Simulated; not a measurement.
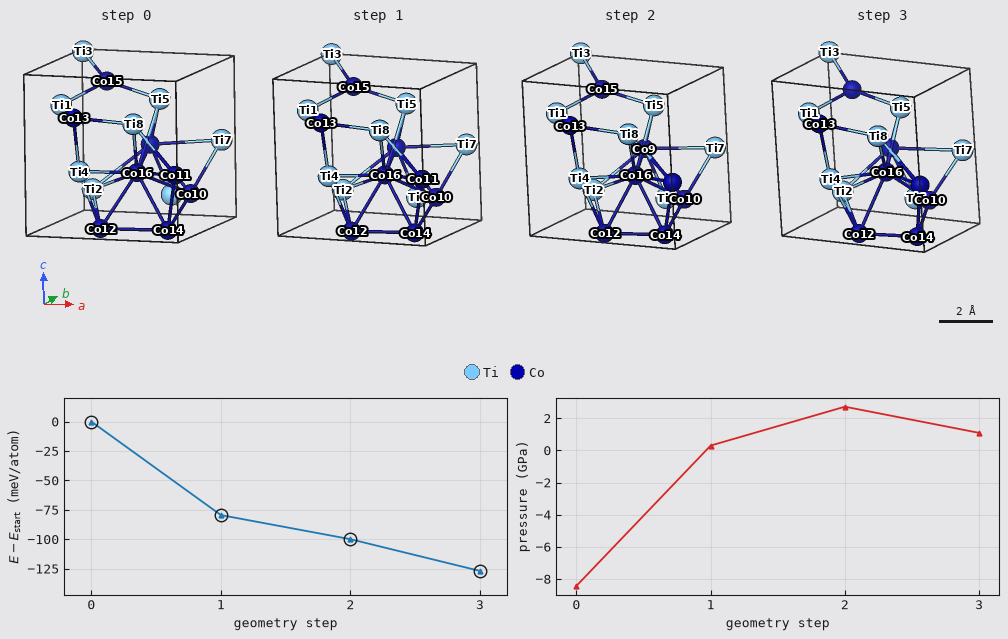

Frames of a relaxation of an amorphous cell of composition TiCo (coarse preliminary run), marked on the history of the run. A ball-and-stick model of the cell of the calculation, seen slightly off an axis.

Case: the last frame of the dynamics.

These are results of DFT PBE, scalar-relativistic, plane waves, PAW, not measurements. (plane-wave cutoff 420 eV; k-point mesh 2 × 2 × 2; occupations gaussian; smearing width 0.1 eV; mesh shifted by (0.5, 0.5, 0.5); collinear spin; cell and atoms relaxed; force threshold 0.04 eV/Å; at most 70 steps)

> What happens along the run?

The run was cut off at its time limit before the relaxation converged, so the last structure is only a point on the way. The largest move relative to the cell is that of Co12, 0.33 Å along [2 2 −1]. By element the largest moves are Co 0.33 Å, Ti 0.32 Å. The volume changes by −9.6 %, with a 6.212 → 5.870 Å (−5.5 %), b 6.332 → 6.367 Å (+0.6 %), c 6.284 → 6.015 Å (−4.3 %), α 92.2° → 90.5°, β 88.9° → 95.9°, γ 90.4° → 92.7°. Near-neighbour distances that change, for instance: Ti7–Co15 3.384 → 2.763 Å, Ti5–Co12 3.128 → 2.643 Å, Ti5–Co16 3.021 → 2.585 Å, Ti3–Ti4 3.231 → 2.803 Å. Bond angles that change, for instance: Co14–Ti8–Co16 126.3° → 107.0°, Co12–Ti8–Co16 110.8° → 94.1°, Co11–Ti4–Co13 97.4° → 83.5°. After 3 geometry steps the energy has fallen by 127 meV per atom. Largest force component: 1 eV/Å at the start, 0.45 eV/Å at the end. The pressure goes from −8.43 to 1.09 GPa. The program noted that the starting moments weren't kept. From step 0 to 1: Ti1 moves most (0.11 Å), volume −7.7 %, energy −79.4 meV per atom. From step 1 to 2: Co12 moves most (0.10 Å), volume −2.1 %, energy −20.5 meV per atom. From step 2 to 3: Co9 moves most (0.19 Å), volume +0.1 %, energy −27.0 meV per atom.

Limits of the set-up: the k-point mesh may be coarse for a cell with partly filled bands; the periodic images lie only 6.2 Å apart, so the values are limited by the cell's size.

Cost: the PBE cell relaxation behind this (16 atoms in its input) was stopped at its time limit after 18 min of wall time on 2 threads of Arm Neoverse N1, with a peak memory of 0.83 GiB. Command: `dft run input.yaml --threads 2 --pin off --max-ram 5120MiB --backend cpu --events-out ev --progress --plain --runs-dir out`. The host was shared, and the program was a development build.
